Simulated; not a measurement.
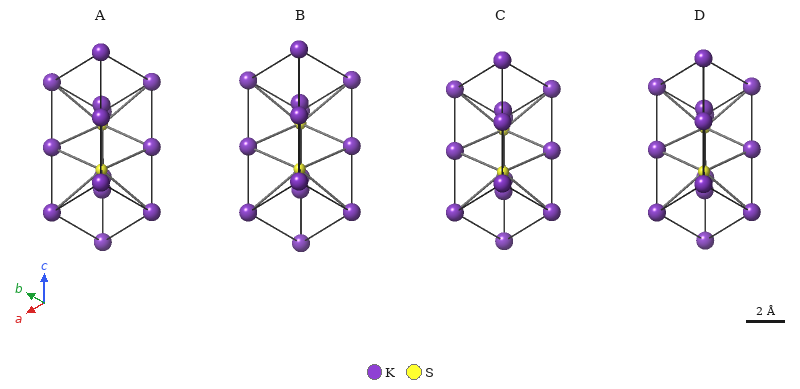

4 geometries from one relaxation of crystalline K2S (built on the Cs2Pt-194 type type), in shuffled order. The picture is a ball-and-stick view of the cell of the calculation, seen from a free direction.

Method: DFT, PBEsol, plane waves, PAW. Settings: plane-wave cutoff 420 eV; k-point mesh 6 × 6 × 4; occupations fermi dirac; smearing width 0.03 eV; no spin polarisation; cell and atoms relaxed; force threshold 0.01 eV/Å; at most 120 steps.

### Order the frames from highest to lowest energy.

B, A, D, C. They are steps 0, 1, 2, 6, at +0.412 eV per cell of the calculation, +0.129 eV per cell of the calculation, +35.0 meV per cell of the calculation relative to the last. Over 5 accepted moves (6 points after the start) the energy falls by 0.412 eV per cell of the calculation. All forces vanish by symmetry, so only the cell relaxes. The pressure goes from −2.97 to 0.00 GPa. The SCF was repeated once at an unchanged geometry on a basis and grid sized afresh for the cell, which shifted the energy by 0.3 meV per cell of the calculation at most. The atoms keep their places relative to the cell (all moves are under 0.005 Å). The volume changes by −18.3 %, with a = b 5.572 → 5.216 Å (−6.4 %), c 7.578 → 7.065 Å (−6.8 %). Near-neighbour distances that change, for instance: K–S 3.789 → 3.532 Å, K–K 3.789 → 3.532 Å, K–K 3.733 → 3.491 Å, K–S 3.733 → 3.491 Å. The space group stays P6_3/mmc (No. 194).

Time and hardware: the PBEsol relaxation behind this (6 atoms in its input) took 11 s of wall time on 2 threads of AMD EPYC 7R13 (Zen 3), with a peak memory of 0.62 GiB. The command was `dft run input.yaml --threads 2 --pin off --max-ram 29491MiB --backend cpu --events-out ev --progress --plain --runs-dir out`. The host was shared, and the program was a development build.
